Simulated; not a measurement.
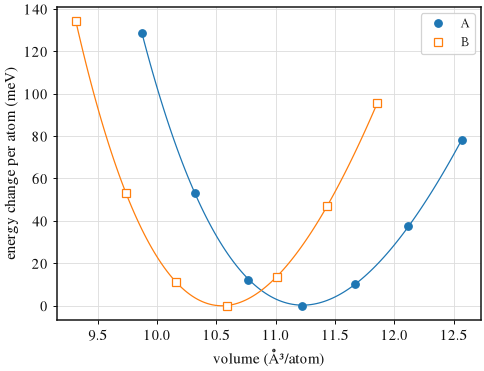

The figure compares two calculations of the energy against volume, each curve from its own zero. The first is for Co, space group Fm-3m (No. 225).

The cell holds 1 atom.

How it was computed, with an electronic-structure code: plane-wave DFT, scalar-relativistic PAW made under PBE with cores redone for the functional, no dispersion; the given relaxed cell is scaled uniformly, energy at zero smearing counts from the unscaled cell, pressure at the given Fermi-Dirac smearing is positive in compression. Level: RPBE, spin-polarised. The state reached is ferromagnetic.

```json
{"setting": "wave cutoff", "value": "420 eV"}
{"setting": "smearing width", "value": "0.05 eV"}
{"setting": "k mesh", "value": "17×17×17"}
```

In the second, the level changes from RPBE with spin to RPBE without spin, each curve being scaled from that level's own relaxed cell. The second calculation uses smearing width 0.1 eV.

### Which of A and B is the second calculation, and what did the change do?

B. The equilibrium volume falls from 11.23 to 10.55 Å³/atom (−6.1 %) and the bulk modulus rises from 195 to 236 GPa (+21 %). The moments swell the lattice: the magnetovolume effect.

For RPBE with spin, limits of the calculation: search for a lower magnetic state is off.

For RPBE without spin, limits of the calculation: held non-magnetic: a magnetic state may lie lower.

V0 and the bulk modulus come from third-order Birch–Murnaghan fits.

Run times: 14 timed runs behind this (RPBE equation of state) took 0.92 to 3.6 s of wall time each (median 1.8 s), on 2 threads of AMD EPYC 7B13 (Zen 3) or Intel Xeon Platinum 8488C (Sapphire Rapids). The hosts were shared, so the times are rough. The program was a development build.
